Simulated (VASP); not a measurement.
## Band-structure calculation, with input and output: Si (part 1 of 2)

System: Si (2 atoms in the cell).
Method: DFT, r2SCAN, plane waves, PAW (VASP 6.6.1).

The structure was built on a prototype by a generator. The geometry comes from this level: r2SCAN.

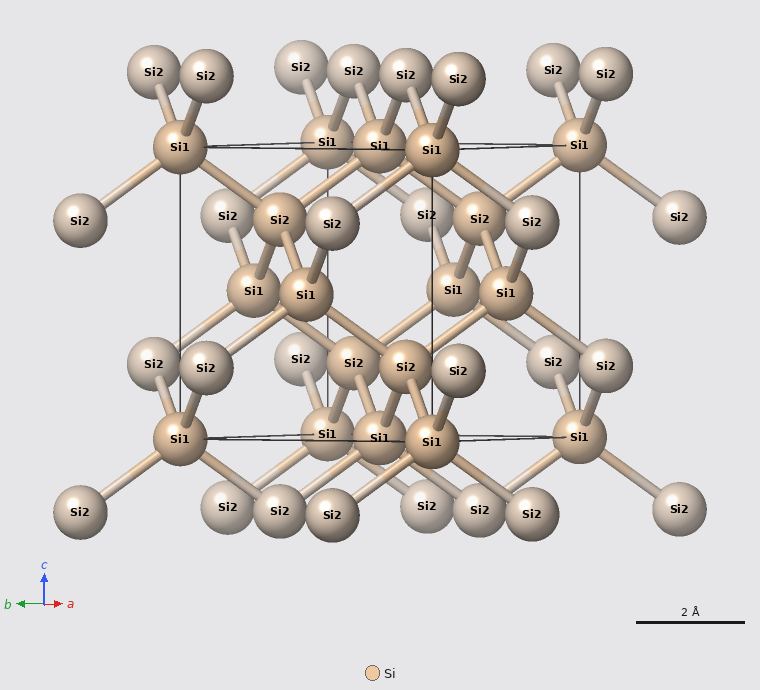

Fig. 1: The input geometry (ball-and-stick view of the cell 4 times as large as that of the calculation, set on its symmetry axes, seen at an oblique angle; neighbours outside the cell are drawn fainter; atoms are numbered from 1 in the order of the input).

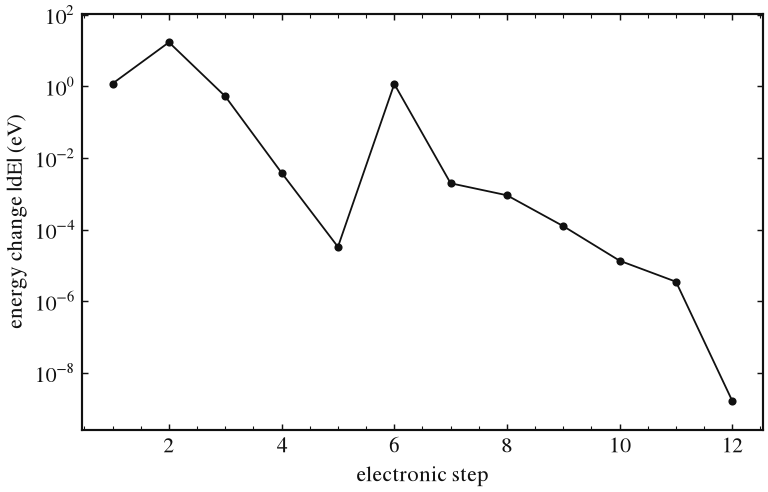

Fig. 2: Convergence of the self-consistent field: energy change |dE| against the electronic step. It takes 12 electronic steps. The density is held fixed in the first few steps, and dE rises again when its update begins.

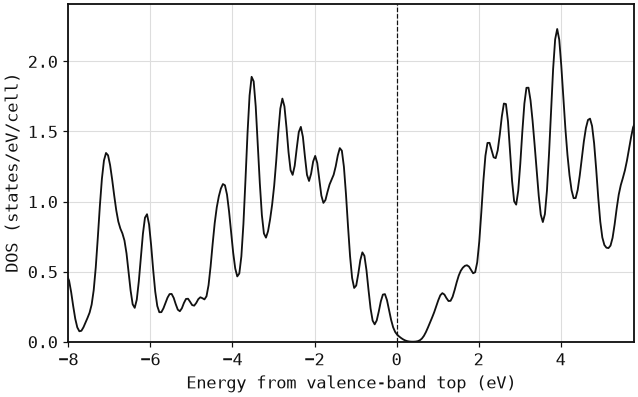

Fig. 3: Density of states (the curve is built from the levels of the k mesh with Gaussians 0.3 eV wide, which also blur the band edges), with energies from the valence-band top. There is a gap of 0.79 eV on the k-point mesh. Small ripples come from the finite k-point mesh.

The input that produced these results follows, with the program's output.

INCAR
```
ENCUT = 520.000000
SIGMA = 0.010000
EDIFF = 1.00e-07
ALGO = Normal
METAGGA = R2SCAN
PREC = Accurate
IBRION = -1
ISIF = 2
ISMEAR = 0
NBANDS = 11
NELM = 120
NSW = 0
LASPH = .TRUE.
LCHARG = .FALSE.
LWAVE = .FALSE.
LREAL = .FALSE.
```

KPOINTS
```
KPOINTS created by Atomic Simulation Environment
0
Gamma
8 8 8
0 0 0
```

KPOINTS_OPT
```
special points
7
Reciprocal
0.0000000000 0.0000000000 0.0000000000 1
0.5000000000 0.0000000000 0.5000000000 1
0.5000000000 0.2500000000 0.7500000000 1
0.3750000000 0.3750000000 0.7500000000 1
0.5000000000 0.5000000000 0.5000000000 1
0.6250000000 0.2500000000 0.6250000000 1
0.4000000000 0.0000000000 0.4000000000 1
```

POSCAR
```
Si
 1.0000000000000000
     0.0000000000000000    2.7221188960354810    2.7221188960354810
     2.7221188960354810   -0.0000000000000000    2.7221188960354810
     2.7221188960354810    2.7221188960354810   -0.0000000000000000
 Si
   2
Cartesian
 -0.0000000000000000  0.0000000000000000 -0.0000000000000000
  1.3610594480177407  1.3610594480177407  1.3610594480177407
```

Launched with:
```bash
mpirun -np 1 vasp_std
```

OSZICAR
```
N       E                     dE             d eps       ncg     rms          rms(c)
DAV:   1    -0.119896992653E+01   -0.11990E+01   -0.33921E+03   638   0.587E+02
DAV:   2    -0.181859362910E+02   -0.16987E+02   -0.16394E+02   886   0.858E+01
DAV:   3    -0.187105670867E+02   -0.52463E+00   -0.52279E+00   821   0.124E+01
DAV:   4    -0.187144102914E+02   -0.38432E-02   -0.38429E-02   770   0.133E+00
DAV:   5    -0.187144431306E+02   -0.32839E-04   -0.32839E-04   785   0.116E-01    0.599E+00
DAV:   6    -0.175498689204E+02    0.11646E+01   -0.13232E-01   704   0.213E+00    0.411E+00
DAV:   7    -0.175479066279E+02    0.19623E-02   -0.14601E-01   689   0.186E+00    0.305E-01
DAV:   8    -0.175469992832E+02    0.90734E-03   -0.57555E-03   722   0.420E-01    0.404E-01
DAV:   9    -0.175471237334E+02   -0.12445E-03   -0.32506E-04   743   0.142E-01    0.413E-02
DAV:  10    -0.175471372247E+02   -0.13491E-04   -0.69196E-06   737   0.194E-02    0.130E-02
DAV:  11    -0.175471407179E+02   -0.34931E-05   -0.13917E-06   749   0.787E-03    0.309E-03
DAV:  12    -0.175471407195E+02   -0.16280E-08   -0.62092E-08   526   0.160E-03
   1 F= -.17547141E+02 E0= -.17547141E+02  d E =-.275910E-23
       N       E                     dE             ncg
DAV:   1     0.733610624589E+03   -0.14341E+04      154
DAV:   2     0.597065046464E+03   -0.13655E+03      189
DAV:   3     0.591814754128E+03   -0.52503E+01      217
DAV:   4     0.591778068090E+03   -0.36686E-01      205
DAV:   5     0.591777815038E+03   -0.25305E-03      198
DAV:   6     0.591777812035E+03   -0.30035E-05      202
DAV:   7     0.591777811993E+03   -0.41851E-07      195
```

Parts of OUTCAR
```
k-points           NKPTS =     29   k-points in BZ     NKDIM =     29   number of bands    NBANDS=     11

   NELECT =       8.0000    total number of electrons

   dimension x,y,z NGX =    30 NGY =   30 NGZ =   30
   dimension x,y,z NGXF=    60 NGYF=   60 NGZF=   60

  energy-cutoff  :      520.00
  volume of cell :       40.34
      direct lattice vectors                 reciprocal lattice vectors
     0.000000000  2.722118896  2.722118896    -0.183680441  0.183680441  0.183680441
     2.722118896  0.000000000  2.722118896     0.183680441 -0.183680441  0.183680441
     2.722118896  2.722118896  0.000000000     0.183680441  0.183680441 -0.183680441

 k-points in reciprocal lattice and weights: KPOINTS created by Atomic Simulation Env
   0.00000000  0.00000000  0.00000000       0.002
   0.12500000  0.00000000  0.00000000       0.016
   0.25000000  0.00000000  0.00000000       0.016
   0.37500000  0.00000000  0.00000000       0.016
   0.50000000  0.00000000  0.00000000       0.008
   0.12500000  0.12500000  0.00000000       0.012
   0.25000000  0.12500000  0.00000000       0.047
   0.37500000  0.12500000  0.00000000       0.047
   0.50000000  0.12500000  0.00000000       0.047
  -0.37500000  0.12500000  0.00000000       0.047
  -0.25000000  0.12500000  0.00000000       0.047
  -0.12500000  0.12500000  0.00000000       0.023
   0.25000000  0.25000000  0.00000000       0.012
   0.37500000  0.25000000  0.00000000       0.047
   0.50000000  0.25000000  0.00000000       0.047
  -0.37500000  0.25000000  0.00000000       0.047
  -0.25000000  0.25000000  0.00000000       0.023
   0.37500000  0.37500000  0.00000000       0.012
   0.50000000  0.37500000  0.00000000       0.047
  -0.37500000  0.37500000  0.00000000       0.023
   0.50000000  0.50000000  0.00000000       0.006
   0.37500000  0.25000000  0.12500000       0.047
   0.50000000  0.25000000  0.12500000       0.094
  -0.37500000  0.25000000  0.12500000       0.047
   0.50000000  0.37500000  0.12500000       0.047
  -0.37500000  0.37500000  0.12500000       0.094
  -0.25000000  0.37500000  0.12500000       0.047
  -0.37500000  0.50000000  0.12500000       0.023
  -0.25000000  0.50000000  0.25000000       0.012

 E-fermi :   5.7293

 k-point     1 :       0.0000    0.0000    0.0000
  band No.  band energies     occupation
      1      -6.8102      2.00000
      2       5.6630      2.00000
      3       5.6630      2.00000
      4       5.6630      2.00000
      5       8.4178      0.00000
      6       8.4178      0.00000
      7       8.4178      0.00000
      8       9.5602      0.00000
      9      13.7856      0.00000
     10      13.7856      0.00000
     11      14.3310      0.00000

 k-point     2 :       0.1250    0.0000    0.0000
  band No.  band energies     occupation
      1      -6.5967      2.00000
      2       4.0300      2.00000
      3       5.3601      2.00000
      4       5.3601      2.00000
      5       8.4452      0.00000
      6       8.8643      0.00000
      7       8.8643      0.00000
      8      10.8735      0.00000
      9      13.3101      0.00000
     10      13.3101      0.00000
     11      15.1188      0.00000

 k-point     3 :       0.2500    0.0000    0.0000
  band No.  band energies     occupation
      1      -5.9740      2.00000
      2       1.6067      2.00000
      3       4.8632      2.00000
      4       4.8632      2.00000
      5       8.0059      0.00000
      6       9.4158      0.00000
      7       9.4158      0.00000
      8      13.1562      0.00000
      9      13.2875      0.00000
     10      13.2875      0.00000
     11      15.3409      0.00000

 k-point     4 :       0.3750    0.0000    0.0000
  band No.  band energies     occupation
      1      -5.0407      2.00000
      2      -0.5028      2.00000
      3       4.5160      2.00000
      4       4.5160      2.00000
      5       7.6474      0.00000
      6       9.3673      0.00000
      7       9.3673      0.00000
      8      14.1451      0.00000
      9      14.7540      0.00000
     10      14.7540      0.00000
     11      16.0686      0.00000

 k-point     5 :       0.5000    0.0000    0.0000
  band No.  band energies     occupation
      1      -4.3769      2.00000
      2      -1.5686      2.00000
      3       4.3969      2.00000
      4       4.3969      2.00000
      5       7.5196      0.00000
      6       9.2539      0.00000
      7       9.2539      0.00000
      8      13.9895      0.00000
      9      16.8056      0.00000
     10      16.8056      0.00000
     11      17.7079      0.00000

 k-point     6 :       0.1250    0.1250    0.0000
  band No.  band energies     occupation
      1      -6.5247      2.00000
      2       4.3217      2.00000
      3       4.8209      2.00000
      4       4.8209      2.00000
      5       7.8797      0.00000
      6       9.6179      0.00000
      7       9.6179      0.00000
      8      10.5468      0.00000
      9      12.6075      0.00000
     10      14.1055      0.00000
     11      15.4256      0.00000

 k-point     7 :       0.2500    0.1250    0.0000
  band No.  band energies     occupation
      1      -6.0345      2.00000
      2       2.3423      2.00000
      3       4.2824      2.00000
      4       4.3853      2.00000
      5       8.0380      0.00000
      6       9.7017      0.00000
      7      10.4282      0.00000
      8      10.7787      0.00000
      9      13.7371      0.00000
     10      14.3058      0.00000
     11      16.4097      0.00000

 k-point     8 :       0.3750    0.1250    0.0000
  band No.  band energies     occupation
      1      -5.1828      2.00000
      2       0.1881      2.00000
      3       3.7739      2.00000
      4       3.9976      2.00000
      5       8.1768      0.00000
      6       9.6205      0.00000
      7      10.4297      0.00000
      8      11.5324      0.00000
      9      15.5185      0.00000
     10      15.6514      0.00000
     11      16.3300      0.00000

 k-point     9 :       0.5000    0.1250    0.0000
  band No.  band energies     occupation
      1      -4.2849      2.00000
      2      -1.3396      2.00000
      3       3.3083      2.00000
      4       4.0198      2.00000
      5       8.1407      0.00000
      6       9.4872      0.00000
      7      10.0512      0.00000
      8      13.5364      0.00000
      9      15.2700      0.00000
     10      16.7494      0.00000
     11      17.9480      0.00000

 k-point    10 :      -0.3750    0.1250    0.0000
  band No.  band energies     occupation
      1      -4.5394      2.00000
      2      -0.9531      2.00000
      3       3.1178      2.00000
      4       4.3288      2.00000
      5       8.3231      0.00000
      6       9.5924      0.00000
      7       9.8078      0.00000
      8      14.1430      0.00000
      9      14.2480      0.00000
     10      15.4858      0.00000
     11      17.5623      0.00000
```

Run time: the r2SCAN single point behind this (2 atoms in its input) took 26 s on one MPI rank of Intel Xeon 6975P-C. The host was shared with other jobs.
